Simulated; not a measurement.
**C: density, localisation and related maps**

```
C
1.0
     3.73850    0.00000    0.00000
    -1.86925    3.23763    0.00000
     0.00000    0.00000    6.85775
C
9
Direct
  0.14468 0.17530 0.27408
  0.82470 0.96938 0.60741
  0.03062 0.85532 0.94074
  0.82470 0.85532 0.39259
  0.03062 0.17530 0.05926
  0.14468 0.96938 0.72592
  0.50514 0.49486 0.33333
  0.50514 0.01028 0.66667
  0.98972 0.49486 0.00000
```

Space group P3₁12; a structure generated by program, which may or may not match a known phase.

These are results of DFT PBE, scalar-relativistic, plane waves, PAW, not measurements.

In a PAW calculation such maps are meaningful between the atoms, not at the nuclei.

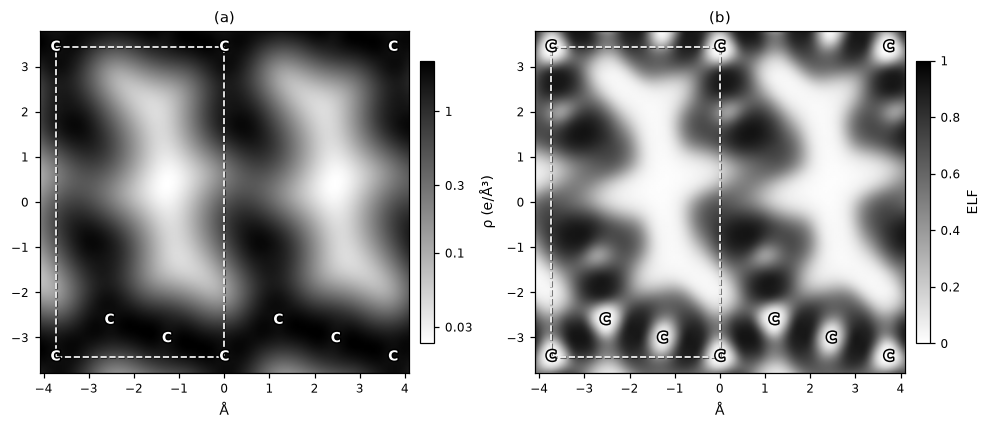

Figure 1. (a) valence pseudo-density; (b) electron localisation function on the (010) plane of the conventional cell.

**Interpret the plot.**

The section cuts through C sites.
Atoms just off the plane (C, 0.4 Å away) can leave unmarked features too.
C–C (1.34 Å): ρ at the midpoint is about 2.3 e/Å³; the ELF peaks at about 0.90 between the atoms.
C–C (1.45 Å): ρ at the midpoint is about 1.9 e/Å³; the ELF peaks at about 0.90 between the atoms.
Between the atoms the lowest density in this plane is 0.02 e/Å³.

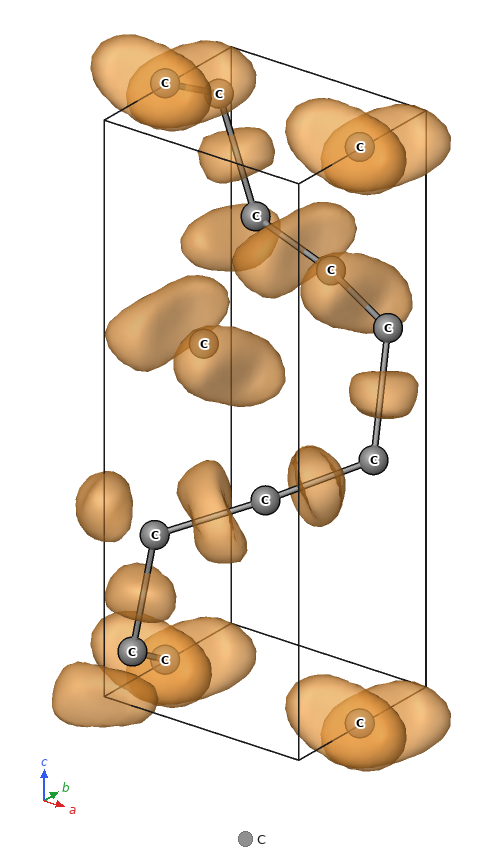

Figure 2. Isosurface of the ELF at 0.8 (orange), seen slightly off an axis. Only the valence region is drawn (cores and ρ < 0.01 e/Å³ removed). Sticks mark near contacts.

**Where are the electrons localised?**

The surface consists of twelve regions between bonded C–C atoms, counted in one cell of 9 atoms. Regions shared between cells count once.

**Does the calculation make it a metal, or give it a gap?**

It has no gap at the Fermi level in this calculation.

Run time: the PBE single point behind this (9 atoms in its input) needed 2.8 min (wall time) on one thread of Intel Xeon Platinum 8488C (Sapphire Rapids), with a peak memory of 0.68 GiB. Launch command: `dft run input.yaml --threads 1 --pin off --max-ram 2560MiB --backend cpu --events-out ev --progress --plain --runs-dir out`. The host was shared, so the time is rough. The program was a development build.
